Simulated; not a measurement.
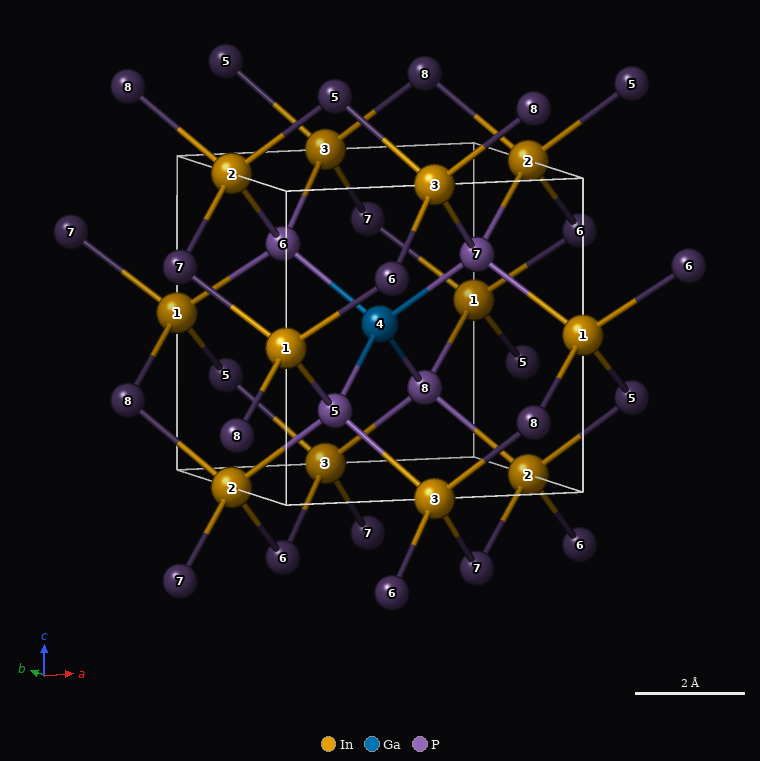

**Figure 1.** The structure as given in the input (ball-and-stick view of the cell of the calculation, seen slightly off an axis; neighbours outside the cell are drawn fainter; atoms are numbered from 1 in the order of the input). Near neighbours in the crystal (not all of them lie inside the picture): In has 4 P at 2.57 Å; Ga has 4 P at 2.42 Å; P has 1 Ga at 2.42 Å and 3 In at 2.57 Å.

# In$_{3}$GaP$_{4}$: geometry relaxation

- system: In$_{3}$GaP$_{4}$ (P-43m, 8 atoms in the cell)
- method: DFT PBE, scalar-relativistic, plane waves, PAW, no spin polarisation

The structure was made by a generator, so it may or may not be a known phase. Figures and captions count atoms from 1; the log counts them from 0 in places.

Output
```
Engine: dft, x86_64-unknown-linux-gnu
Pseudopotentials: kind: paw
Pseudopotential: In, paw, valence charge 13, recommended cutoff 420 eV (normal), In.paw
Pseudopotential: Ga, paw, valence charge 13, recommended cutoff 420 eV (normal), Ga.paw
Pseudopotential: P, paw, valence charge 5, recommended cutoff 420 eV (normal), P.paw
Functional definition: PBE
  parameter kappa = 0.804
  parameter beta = 0.06672455060314922
  exchange = pbe_x(kappa = kappa, mu = beta*pi^2/3)
  correlation = pbe_c(beta = beta)
Crystal: 8 atoms, lattice volume = 199.809 Å³
Basis set: ecut = 420 eV, 3887 PW (Γ), exchange–correlation on 80×80×80 points (8 copies of the dense FFT grid, shifted against one another)
Bands: 44, of which v1, the nominal top of the filled ones, is band 36 counted from 1 (35 counted from 0)
Symmetry: 24 space group operations
Space group: P-43m (ITA 215), of the structure as read, at distance tolerance 5.8e-5 Å
k-points: 20 of 216 (time reversal used)
Non-local potential: In, projectors of the file, l = 0: 2, l = 1: 2, l = 2: 2, l = 3: 2
Non-local potential: Ga, projectors of the file, l = 0: 2, l = 1: 2, l = 2: 3, l = 3: 1
Non-local potential: P, projectors of the file, l = 0: 2, l = 1: 2, l = 2: 2
PAW form: soft (Blöchl's): semilocal exchange-correlation on the pseudo side does not see the compensation charge
PAW one-centre angular grid: In, 590 points (default); XC on 64 Gauss nodes
PAW one-centre angular grid: Ga, 590 points (default); XC on 64 Gauss nodes
PAW one-centre angular grid: P, 110 points (default); XC on 64 Gauss nodes
Initial density: superposition of atomic densities (neutral atoms: chi_scale 0, normalization atom), corrected by the library's trained network
Initial wavefunctions: pseudopotential atomic-orbital guess
Functional: x = pbe(κ = 0.804, μ = 0.2195149727645171), c = pbe(β = 0.06672455060314922)
SCF iter   1: F=—  HF=-23601.459810 eV  |F-HF|=—  |Δ(HF+E_count)|=         —  Δρ=1.62e-3  dr2=1.20e-2  ethr=1.77e-3  ⟨swp⟩=9.8  Hψ=4306  notcnv=0
preconditioner: auto → Resta (q_TF=auto, 2.301 Å⁻¹)  ε∞=3.8  [insulator: Δε(μ)=0.605 eV  Ē_g=13.279 eV  σ=0.020 eV  W_gap=1.00  n_scr=32 (ndim 8)  ℏωp=22.3 eV  f_vac=0.024  D(μ)=0.00/eV (n_scr^D=0)  ε∞_Penn≈3.8]
SCF iter   2: F=—  HF=-23601.452431 eV  |F-HF|=—  |Δ(HF+E_count)|=   7.38e-3  Δρ=8.53e-4  dr2=2.32e-3  ethr=1.67e-5  ⟨swp⟩=2.5  Hψ=1854  notcnv=0  defer=60
SCF iter   3: F=—  HF=-23601.452379 eV  |F-HF|=—  |Δ(HF+E_count)|=   5.18e-5  Δρ=3.68e-4  dr2=3.70e-4  ethr=3.22e-6  ⟨swp⟩=2.0  Hψ=1567  notcnv=0  defer=60
SCF iter   4: F=—  HF=-23601.452413 eV  |F-HF|=—  |Δ(HF+E_count)|=   3.34e-5  Δρ=1.70e-4  dr2=9.33e-5  ethr=5.14e-7  ⟨swp⟩=2.0  Hψ=1524  notcnv=0  defer=60
SCF iter   5: F=—  HF=-23601.452491 eV  |F-HF|=—  |Δ(HF+E_count)|=   7.88e-5  Δρ=7.00e-5  dr2=1.57e-5  ethr=1.30e-7  ⟨swp⟩=2.0  Hψ=1530  notcnv=0  defer=60
SCF iter   6: F=—  HF=-23601.452516 eV  |F-HF|=—  |Δ(HF+E_count)|=   2.50e-5  Δρ=1.68e-5  dr2=6.01e-7  ethr=2.19e-8  ⟨swp⟩=2.0  Hψ=1540  notcnv=0  defer=60
SCF iter   7: F=-23601.452518 eV  HF=-23601.452518 eV  |F-HF|=4.29e-8  |Δ(HF+E_count)|=   1.65e-6  Δρ=2.87e-6  dr2=1.74e-8  ethr=1.39e-10  ⟨swp⟩=16.1  Hψ=7011  notcnv=0
SCF 1 converged in 7 iterations: F = -23601.452518 eV  dr2 = 1.74e-8
  greatest PAW one-centre occupation: 0.994 electrons in one spin orbital (limit 2), on the Ga atom at site 3 (counted from 0), in its partial waves of l = 2
relax step   1: F+E_penalty+E_count = -23601.45251812 eV  Δ(F+E_penalty+E_count) = +0.000e0 eV  max|allowed force component| = 8.826e-3 eV/Å  Δτ_max = 0.0000 Å  P = -0.018 GPa  Ω = 199.809 Å³  (7 SCF iters, dr2 threshold 1.00e-7 eV, accepted)
Initial density: handed on by an earlier stage of this run
Initial wavefunctions: pseudopotential atomic-orbital guess (no wavefunctions were taken with the density)
iter 1 solved again at ethr=4.09e-7 eV; its pass at ethr=3.10e-3 eV (dr2=2.95e-4 eV) is discarded
SCF iter   1: F=—  HF=-23601.452515 eV  |F-HF|=—  |Δ(HF+E_count)|=         —  Δρ=2.85e-6  dr2=1.35e-8  ethr=4.09e-7  ⟨swp⟩=3.6  Hψ=6669  notcnv=0
eigensolver tolerance schedule: the retry pair's looser diagonalisation over-reported the residual by 21886.82 of it (diagonalisation noise at an unbounded share of the residual, at the tolerance the schedule requests for it); recorded, not acted on — ethr = c·dr2/N_el stays at c = 1.0e-1
preconditioner: auto → Resta (q_TF=auto, 2.301 Å⁻¹)  ε∞=3.8  [insulator: Δε(μ)=0.617 eV  Ē_g=13.268 eV  σ=0.020 eV  W_gap=1.00  n_scr=32 (ndim 8)  ℏωp=22.3 eV  f_vac=0.016  D(μ)=0.00/eV (n_scr^D=0)  ε∞_Penn≈3.8]
SCF iter   2: F=—  HF=-23601.452518 eV  |F-HF|=—  |Δ(HF+E_count)|=   2.90e-6  Δρ=1.94e-6  dr2=8.75e-9  ethr=1.87e-11  ⟨swp⟩=4.0  Hψ=2469  notcnv=0
SCF iter   3: F=—  HF=-23601.452518 eV  |F-HF|=—  |Δ(HF+E_count)|=   1.90e-8  Δρ=1.01e-6  dr2=2.47e-9  ethr=1.22e-11  ⟨swp⟩=2.0  Hψ=1600  notcnv=0
SCF iter   4: F=—  HF=-23601.452518 eV  |F-HF|=—  |Δ(HF+E_count)|=   7.32e-9  Δρ=4.32e-7  dr2=4.96e-10  ethr=3.43e-12  ⟨swp⟩=2.0  Hψ=1600  notcnv=0
SCF iter   5: F=—  HF=-23601.452518 eV  |F-HF|=—  |Δ(HF+E_count)|=  5.57e-10  Δρ=3.31e-7  dr2=1.77e-10  ethr=1.00e-12  ⟨swp⟩=2.0  Hψ=1588  notcnv=0
SCF iter   6: F=-23601.452518 eV  HF=-23601.452518 eV  |F-HF|=2.91e-11  |Δ(HF+E_count)|=  2.55e-11  Δρ=1.54e-7  dr2=4.35e-11  ethr=1.00e-12  ⟨swp⟩=8.2  Hψ=4671  notcnv=0
SCF 2 converged in 6 iterations: F = -23601.452518 eV  dr2 = 4.35e-11
relax step   2: F+E_penalty+E_count = -23601.45251813 eV  Δ(F+E_penalty+E_count) = -1.242e-8 eV  max|allowed force component| = 8.823e-3 eV/Å  Δτ_max = 0.0000 Å  P = -0.018 GPa  Ω = 199.809 Å³  stress off target by 1.76e-2 GPa  SCF on the basis re-selected at this cell (its energy is not comparable with the rows above)  (6 SCF iters)
```

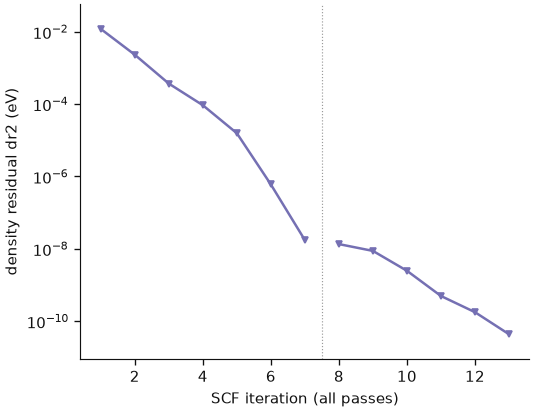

**Figure 2.** Convergence of the self-consistent field: density residual dr2 against the SCF iteration. The dotted lines part the SCF passes of the relaxation: geometry steps, rejected trials and re-solves on a re-selected basis. The passes take 7 and 6 iterations.

```
basis re-selected at this cell: Δ(F+E_penalty+E_count) = -1.242e-8 eV, ΔP = +0.000 GPa vs the last step (what re-selecting the basis moved, of the pressure what is left beyond the Pulay correction that the steps carried, after the strain that the cell walked since its last selection, with what the two solves' SCF thresholds leave and, on support functions, any second-order correction that the steps lacked; it is no measure of the basis error at this ecutwfc). This SCF's stress stands 1.76e-2 GPa from its target on what of the cell is left free (relax.cell.stress_tol is 5.00e-2 GPa) and its largest allowed force component is 8.82e-3 eV/Å (relax.f_tol is 1.00e-2 eV/Å): within both
SCF converged after 6 iterations
Free energy (F): -23601.452518 eV
Harris-Foulkes:  -23601.452518 eV  (|F-HF|=2.91e-11)
Internal energy: -23601.452518 eV  (E = F + TS)
E sigma→0 (E₀):  -23601.452518 eV
Fermi energy:    6.788958 eV
--- Per-component energies (eV) ---
  E_band       = -245.592943
  E_kinetic    = 1121.822383
  E_local      = -6526.378970  (includes V_loc(G=0)·N_el)
  E_nonlocal   = 1662.946094
  E_hartree    = 2724.156302
  E_xc         = -958.124597
  E_vxc        = -595.363201  (∫ρ·V_xc dr)
  E_paw        = -16734.380795  (= ΣΔE_a)
  E_vpaw       = -1356.932252  (= ΣTr[D̂ρ^β])
  E_aug_tail   = -0.000039  (compensation charges beyond the density's cutoff)
  E_ewald      = -4891.492895
  E_smearing   = -0.000000  (= −TS)
  E_closure    = 0.000000  (closes the sum)
  Σ components = -23601.452518   (vs F -23601.452518, Δ=0.00e0)
--- Forces (eV/Å), atoms counted from 1 ---
  atom   1  In     0.00000000    -0.00000000    -0.00000000
  atom   2  In     0.00000000    -0.00000000    -0.00000000
  atom   3  In     0.00000000    -0.00000000     0.00000000
  atom   4  Ga     0.00000000     0.00000000    -0.00000000
  atom   5  P     -0.00882322    -0.00882322    -0.00882322
  atom   6  P     -0.00882322     0.00882322     0.00882322
  atom   7  P      0.00882322    -0.00882322     0.00882322
  atom   8  P      0.00882322     0.00882322    -0.00882322
  max |Σ_I F_I| component: 2.76e-16 eV/Å
--- Stress (GPa, compression-positive) ---
       -0.017602       0.000000      -0.000000
        0.000000      -0.017602      -0.000000
        0.000000      -0.000000      -0.017602
  P = ⅓ Tr σ = -0.0176 GPa (-0.176 kbar)
--- Band table (eV; the first three rows and the last of 20) ---
  k-point 0: bands = ["-8.0421", "-8.0421", "-8.0421", "-7.9558", "-7.9558", "-7.7188", "-7.7188", "-7.7188", "-7.5732", "-7.5732", "-7.5732", "-7.5423", "-7.5165", "-7.5165", "-7.5165", "-7.4913", "-7.4913", "-7.4771", "-7.4771", "-7.4295", "-4.9661", "-2.6337", "-2.6337", "-2.6337", "0.1851", "0.9476", "0.9476", "4.1162", "4.1162", "4.1162", "4.3369", "4.3369", "4.3369", "6.4799", "6.4799", "6.4799", "7.0973", "8.3255", "8.3255", "8.3255", "8.5633", "8.5633", "8.8615", "10.5608"]
  k-point 1: bands = ["-8.0411", "-8.0408", "-8.0408", "-7.9556", "-7.9554", "-7.7164", "-7.7141", "-7.7141", "-7.5806", "-7.5736", "-7.5736", "-7.5382", "-7.5247", "-7.5247", "-7.5171", "-7.4910", "-7.4872", "-7.4802", "-7.4769", "-7.4328", "-4.8646", "-2.9142", "-2.6169", "-2.6169", "0.3205", "0.9917", "1.2274", "3.9587", "4.0121", "4.0121", "4.1251", "4.3755", "4.3755", "5.5202", "6.2549", "6.2549", "8.0323", "8.3433", "8.7385", "8.7385", "8.7885", "8.9972", "9.2355", "10.2490"]
  k-point 2: bands = ["-8.0390", "-8.0382", "-8.0382", "-7.9553", "-7.9548", "-7.7107", "-7.7034", "-7.7034", "-7.5959", "-7.5724", "-7.5724", "-7.5442", "-7.5442", "-7.5277", "-7.5179", "-7.4928", "-7.4863", "-7.4797", "-7.4742", "-7.4414", "-4.5714", "-3.4902", "-2.5827", "-2.5827", "0.4694", "1.0900", "2.0275", "3.6584", "3.7470", "3.7476", "3.7476", "4.3463", "4.6474", "4.6474", "5.7358", "5.7358", "8.5217", "8.9546", "9.3300", "9.6662", "9.7972", "9.7972", "10.0118", "10.1204"]
  k-point 19: bands = ["-8.0368", "-8.0368", "-8.0368", "-7.9552", "-7.9552", "-7.7333", "-7.6647", "-7.6647", "-7.6647", "-7.5780", "-7.5780", "-7.5780", "-7.5573", "-7.5573", "-7.4933", "-7.4933", "-7.4933", "-7.4518", "-7.4518", "-7.4518", "-3.4102", "-3.2618", "-3.2618", "-3.2618", "0.5597", "0.8624", "0.8624", "0.8624", "5.2952", "5.2952", "5.2952", "5.6508", "5.6508", "5.6508", "5.7662", "5.7662", "7.5203", "8.0005", "8.0005", "8.0005", "11.0911", "11.0911", "11.1544", "11.1544"]
--- Relaxed structure (1 steps of the walk, 1 accepted, 1 SCFs on fresh bases) ---
  F+E_penalty+E_count = -23601.45251813 eV   max|allowed force component| = 8.823e-3 eV/Å   (the final SCF, on the basis selected at the relaxed cell)
  cell:  # Å, volume = 199.8089 Å³
    - [5.8461726245, 0.0, 0.0]
    - [0.0, 5.8461726245, 0.0]
    - [0.0, 0.0, 5.8461726245]
  atoms:
    - { symbol: In, position: [0.0, 0.0, 0.5] }
    - { symbol: In, position: [0.0, 0.5, 0.0] }
    - { symbol: In, position: [0.5, 0.0, 0.0] }
    - { symbol: Ga, position: [0.5, 0.5, 0.5] }
    - { symbol: P, position: [0.2609715978, 0.2609715978, 0.2609715978] }
    - { symbol: P, position: [0.2609715978, 0.7390284022, 0.7390284022] }
    - { symbol: P, position: [0.7390284022, 0.2609715978, 0.7390284022] }
    - { symbol: P, position: [0.7390284022, 0.7390284022, 0.2609715978] }
```

Trajectory as extended XYZ (Å, eV, eV/Å), 2 frames, from step=1 to step=2
```
8
Lattice="5.8462 0.0000 0.0000 0.0000 5.8462 0.0000 0.0000 0.0000 5.8462" Properties=species:S:1:pos:R:3:forces:R:3 step=1 energy=-23601.45252 pressure_GPa=-0.02
In    0.0000    0.0000    2.9231    0.0000   0.0000   0.0000
In    0.0000    2.9231    0.0000    0.0000   0.0000   0.0000
In    2.9231    0.0000    0.0000    0.0000   0.0000   0.0000
Ga    2.9231    2.9231    2.9231    0.0000   0.0000   0.0000
P     1.5257    1.5257    1.5257   -0.0088  -0.0088  -0.0088
P     1.5257    4.3205    4.3205   -0.0088   0.0088   0.0088
P     4.3205    1.5257    4.3205    0.0088  -0.0088   0.0088
P     4.3205    4.3205    1.5257    0.0088   0.0088  -0.0088
8
Lattice="5.8462 0.0000 0.0000 0.0000 5.8462 0.0000 0.0000 0.0000 5.8462" Properties=species:S:1:pos:R:3:forces:R:3 step=2 energy=-23601.45252 pressure_GPa=-0.02
In    0.0000    0.0000    2.9231    0.0000   0.0000   0.0000
In    0.0000    2.9231    0.0000    0.0000   0.0000   0.0000
In    2.9231    0.0000    0.0000    0.0000   0.0000   0.0000
Ga    2.9231    2.9231    2.9231    0.0000   0.0000   0.0000
P     1.5257    1.5257    1.5257   -0.0088  -0.0088  -0.0088
P     1.5257    4.3205    4.3205   -0.0088   0.0088   0.0088
P     4.3205    1.5257    4.3205    0.0088  -0.0088   0.0088
P     4.3205    4.3205    1.5257    0.0088   0.0088  -0.0088
```

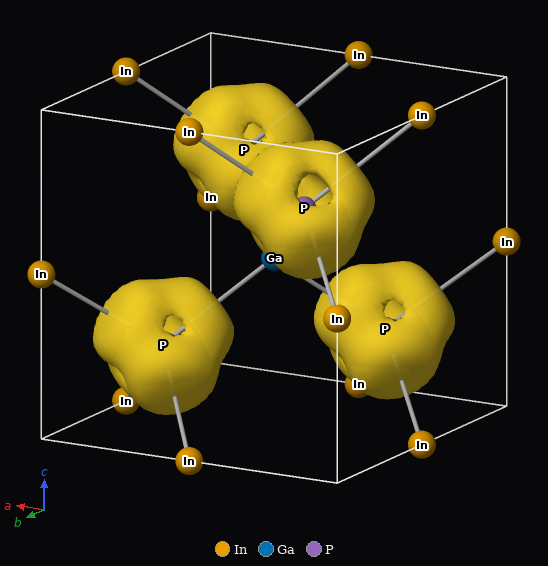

**Figure 3.** Isosurface of the ELF at 0.75 (yellow), seen at an oblique angle. Only the valence region is drawn (cores and ρ < 0.01 e/Å³ removed). Sticks mark near contacts. The outline is the cell set on symmetry axes. Along the contacts the grid gives the following. Ga–P (2.42 Å): the ELF is about 0.75 at the midpoint. In–P (2.57 Å): the ELF is about 0.55 at the midpoint. Core electrons are frozen (PAW), so the fields are smoothed inside the atomic spheres.

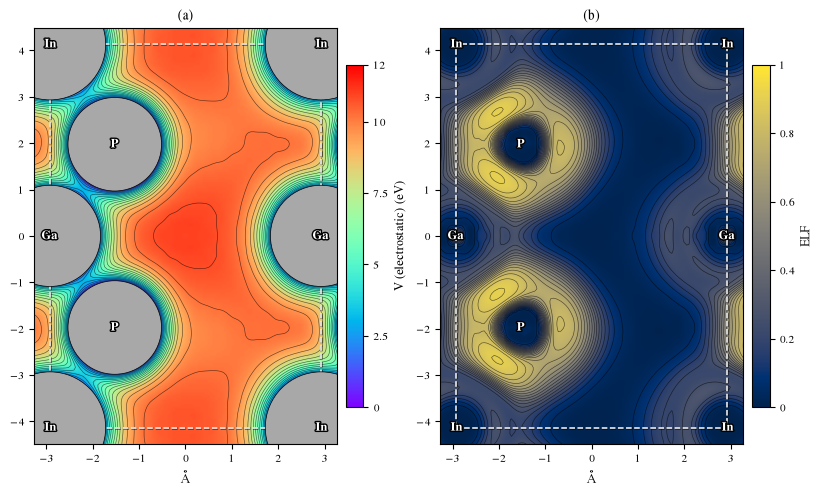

**Figure 4.** (a) electrostatic potential (local pseudopotential plus Hartree) felt by an electron; (b) ELF on the (011) plane of the conventional cell. Grey discs, where drawn, cover atomic cores. Ga–P (2.42 Å): the ELF is about 0.75 at the midpoint. In–P (2.57 Å): the ELF is about 0.55 at the midpoint. The strong features right at Ga lie inside the PAW spheres (semicore, d or f shells) and say nothing about bonding. Outside the cores the potential energy rises away from the atoms and is highest about 2.4 Å from the nearest atoms; outside the discs it spans about 10 eV, and its zero is arbitrary.

This output came from the following input.

Input file
```yaml
crystal:
  lattice:
    - [5.8461726245, 0.0, 0.0]
    - [0.0, 5.8461726245, 0.0]
    - [0.0, 0.0, 5.8461726245]
  atoms:
    - { symbol: In, position: [0.0, 0.0, 0.5] }
    - { symbol: In, position: [0.0, 0.5, 0.0] }
    - { symbol: In, position: [0.5, 0.0, 0.0] }
    - { symbol: Ga, position: [0.5, 0.5, 0.5] }
    - { symbol: P, position: [0.2609715978, 0.2609715978, 0.2609715978] }
    - { symbol: P, position: [0.2609715978, 0.7390284022, 0.7390284022] }
    - { symbol: P, position: [0.7390284022, 0.2609715978, 0.7390284022] }
    - { symbol: P, position: [0.7390284022, 0.7390284022, 0.2609715978] }
basis:
  ecutwfc: 420
kpoints:
  mp_grid: { grid: [6, 6, 6] }
hamiltonian:
  xc: pbe
scf:
  occupations: { method: gaussian, width: 0.02 }
output:
  forces: true
  stress: true
  eigenvalues: true
  write_density: true
  write_potential: true
  elf: true
  volumetric_format: npy
relax:
  adjacent_minimum: "off"
  f_tol: 0.01
  max_steps: 80
  cell: { stress_tol: 0.05 }
```

Command:
```bash
dft run input.yaml --threads 1 --pin off --max-ram 2560MiB --backend cpu --events-out ev --progress --plain --runs-dir out
```

Summary

```tsv
quantity	value
outcome	converged
space group (tolerance 0.01 Å)	P-43m (215)
electrons treated	72
free energy	−23601.4525 eV
Fermi energy	6.789 eV
gap on the k-point mesh	0.62 eV
pressure	−0.02 GPa
final volume	199.81 Å³
largest force (length of the vector) at the end	0.015 eV/Å
final cell	a = 5.846 Å, b = 5.846 Å, c = 5.846 Å, α = 90.00°, β = 90.00°, γ = 90.00°
hardware	1 thread of Intel Xeon @ 2.50GHz (Skylake/Cascade Lake), 189 GiB of memory available, shared host
wall time	66 s
peak memory	0.49 GiB
```
